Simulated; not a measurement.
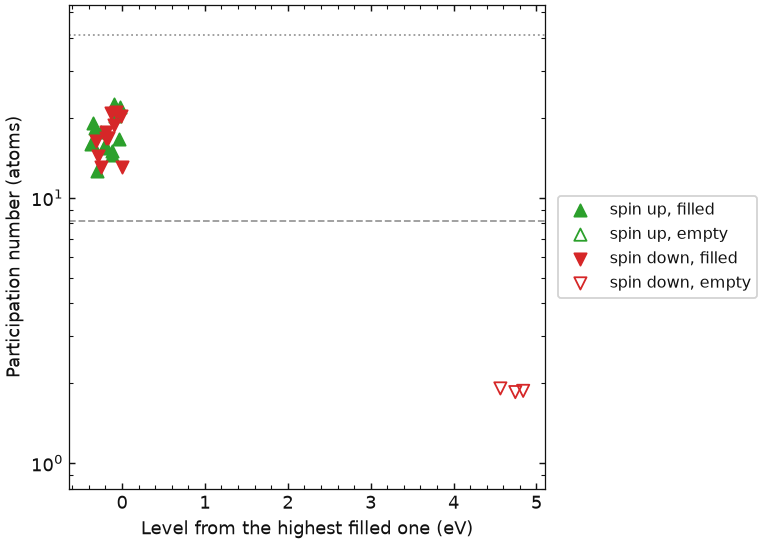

Levels near the gap of a 41-atom cell against the number of atoms over which each spreads (dotted: all atoms; dashed: a fifth of them). Host LiBaF₃ with O on a site of Li and interstitial Li. System: Ba8OLi8F24 (defect cell), 41 atoms in the cell, cell charge +1 e. Method: DFT, HSE06, PAW, plane waves, one k point, (0.25, 0.25, 0.25), Fermi-Dirac smearing of 0.01 eV.

3 of the 28 levels shown spread over less than a fifth of the cell: 4.57 eV (spin down, empty, over about 2 atoms, mostly O), 4.75 eV (spin down, empty, over about 2 atoms, mostly O) and 4.84 eV (spin down, empty, over about 2 atoms, mostly O). The lowest empty level lies 4.57 eV above the highest filled one. The cell's moment is 3.0 μB.

One k point in a finite cell, so levels carry errors of tenths of an eV.

Time and hardware: the HSE06 single point behind this (41 atoms in its input) took 3.6 min of wall time on 8 threads of Arm Neoverse V1. The host was shared, so the time is rough. The program was a development build.
